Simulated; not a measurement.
System: K$_{2}$PtBr$_{6}$, space group Fm-3m (No. 225), 9 atoms in the cell.

```xyz
9
Lattice="0.0000 5.1902 5.1902 5.1902 0.0000 5.1902 5.1902 5.1902 0.0000" Properties=species:S:1:pos:R:3 pbc="T T T"
K     2.5951    2.5951    2.5951
K     7.7853    7.7853    7.7853
Pt    0.0000    0.0000    0.0000
Br    7.8972    5.1902    5.1902
Br    5.1902    2.4832    5.1902
Br    5.1902    7.8972    5.1902
Br    2.4832    5.1902    5.1902
Br    5.1902    5.1902    7.8972
Br    5.1902    5.1902    2.4832
```

Level of theory: DFT, PBE with spin-orbit coupling, plane waves, PAW, 4×4×4 k mesh, 420 eV cutoff, Fermi-Dirac smearing of 0.02 eV.

What will the density of states look like?

There is a gap; over the k points computed it is 1.06 eV (indirect; the smallest direct gap is 1.15 eV). The upper group of valence states starts about 5.3 eV under the valence-band top, with a gap beneath it; it holds about 42 electrons a cell. Within the window shown, the tallest peak of the filled states lies 0.6 eV under the valence-band top, at about 19 states per eV and cell.

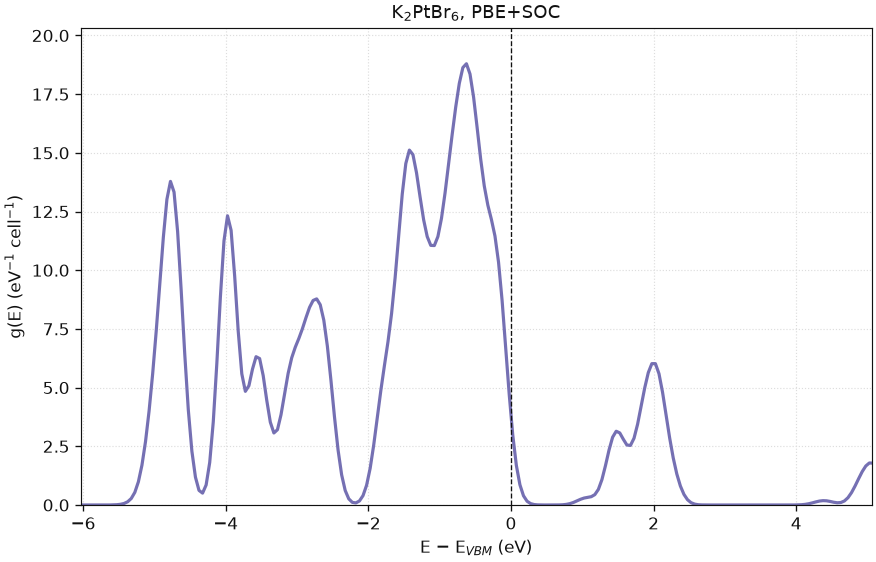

Density of states. Energies are counted from the top of the valence band. The curve is built from the levels of the k mesh with Gaussians 0.3 eV wide, which also blur the band edges.

The run behind this (9 atoms in its input) took 81 s of wall time on 4 threads of Intel Xeon at 2.5 GHz (Skylake/Cascade Lake). The command was `dft run input.yaml --threads 4 --pin off --max-ram 7372MiB --backend cpu --events-out ev --progress --plain --runs-dir out`. The host was shared, and the program was a development build.
